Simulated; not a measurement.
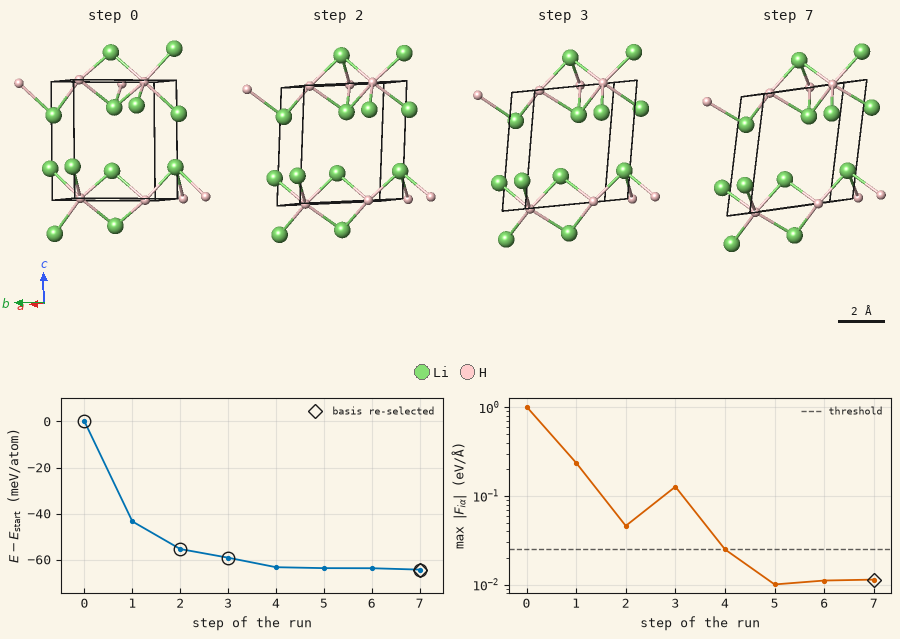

Frames of a relaxation of solid Li$_{2}$H (a generated structure, set up in P1) (coarse preliminary run), marked on the history of the run. Style: ball-and-stick. Shown: the cell of the calculation, from a free direction.

All numbers below come from an electronic-structure code, DFT PBE, scalar-relativistic, plane waves, PAW. Set-up: plane-wave cutoff 420 eV; k-point mesh 8 × 4 × 4; occupations gaussian; smearing width 0.2 eV; no spin polarisation; cell and atoms relaxed; force threshold 0.025 eV/Å; at most 60 steps.

**What happens along the run?**

Over 6 accepted moves (7 points after the start) the energy falls by 64.4 meV per atom. The largest force component goes from 1 to 0.011 eV/Å. Pressure: 0.64 GPa at the start and 0.05 GPa at the end. At 1 point the geometry stayed and the basis and grid were re-selected for the new cell (energy shift of 0.6 meV per atom at most each time). The atom that moves furthest relative to the cell is a Li atom (0.49 Å along [2 −2 1]). Largest moves by element: Li 0.49 Å, H 0.24 Å. Cell: a 2.736 → 2.795 Å (+2.2 %), b 4.853 → 4.898 Å (+0.9 %), c 5.225 → 5.309 Å (+1.6 %), α 90.5° → 105.9°, β 88.4° → 89.6°. Volume +0.8 %. Near-neighbour distances that change, for instance: Li–Li 2.353 → 3.029 Å, Li–Li 2.896 → 2.501 Å, H–Li 2.362 → 2.059 Å, H–Li 2.287 → 2.029 Å. The space group, which depends on the tolerance, stays P1 (No. 1). Energy changes below include the shifts from bases selected anew. From step 0 to 2: a Li atom moves most (0.31 Å), volume +1.2 %, energy −55.4 meV per atom. From step 2 to 3: a Li atom moves most (0.20 Å), volume −0.2 %, energy −3.8 meV per atom. From step 3 to 7: Li atoms move most (0.14 Å), volume −0.2 %, energy −5.2 meV per atom.

```
step  E − E(0), meV/atom  largest force component, eV/Å  pressure, GPa  volume, Å³/atom                      note
   0                0.00                         1.0176           0.64           11.557                          
   1              -43.42                         0.2366           0.59           11.579                          
   2              -55.42                         0.0460           0.08           11.695                          
   3              -59.18                         0.1272           0.07           11.672                          
   4              -63.31                         0.0250           0.08           11.634                          
   5              -63.71                         0.0100          -0.02           11.677                          
   6              -63.75                         0.0111           0.01           11.651                          
   7              -64.36                         0.0114           0.05           11.651  same geometry, new basis
```

Run time: the PBE cell relaxation behind this (6 atoms in its input) took 42 s (wall time) on one thread of Arm Neoverse V2, with a peak memory of 0.36 GiB. Command: `dft run input.yaml --threads 1 --pin off --max-ram 2048MiB --backend cpu --events-out ev --progress --plain --runs-dir out`. The host was shared with other jobs. The program was a development build.
